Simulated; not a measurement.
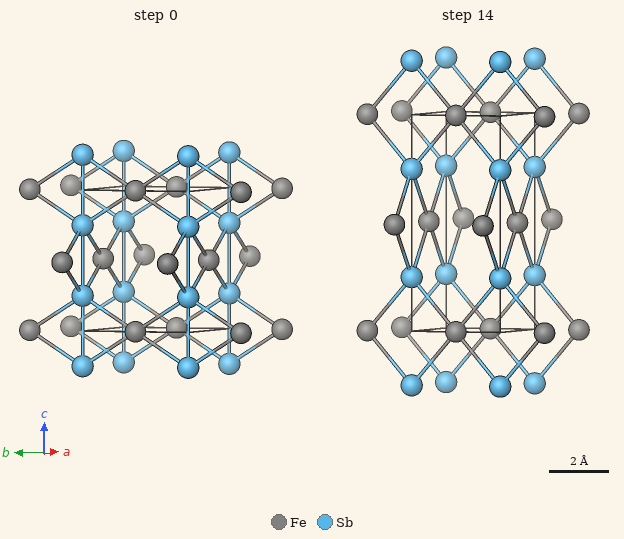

The structure of crystalline FeSb (built on the PtS type) before (left) and after (right) a relaxation, at one scale.

Style: ball-and-stick. Shown: the cell of the calculation, from a free direction.

Method: DFT PBEsol, scalar-relativistic, plane waves, PAW. Set-up: plane-wave cutoff 420 eV; k-point mesh 8 × 8 × 6; occupations gaussian; smearing width 0.05 eV; collinear spin; cell and atoms relaxed; force threshold 0.01 eV/Å; at most 60 steps.

What changed between the two?

The run was cut off at its time limit before the relaxation converged, so the last structure is only a point on the way. Over 13 accepted moves (14 points after the start) the energy falls by 1334 meV per atom. All forces vanish by symmetry, so only the cell relaxes. Pressure: 52.51 GPa at the start and −1.46 GPa at the end. The SCF was repeated once at an unchanged geometry on a basis and grid sized afresh for the cell, which shifted the energy by 50.7 meV per atom at most. No atom moves by more than 0.005 Å relative to the cell. Cell: a = b 3.894 → 3.266 Å (−16.1 %), c 4.848 → 7.442 Å (+53.5 %). Volume +8.0 %. Near-neighbour distances that change, for instance: Sb–Sb 2.424 → 3.721 Å, Fe–Sb 2.293 → 2.475 Å. Near contacts open: Sb–Sb (2.42 → 3.72 Å). Among the angles between lasting bonds that change: Sb–Fe–Sb 116.2° → 82.5°, Fe–Sb–Fe 116.2° → 82.5°, Sb–Fe–Sb 63.8° → 97.5°. The space group stays P4_2/mmc (No. 131). The run took about 10 core-minutes on a shared host.
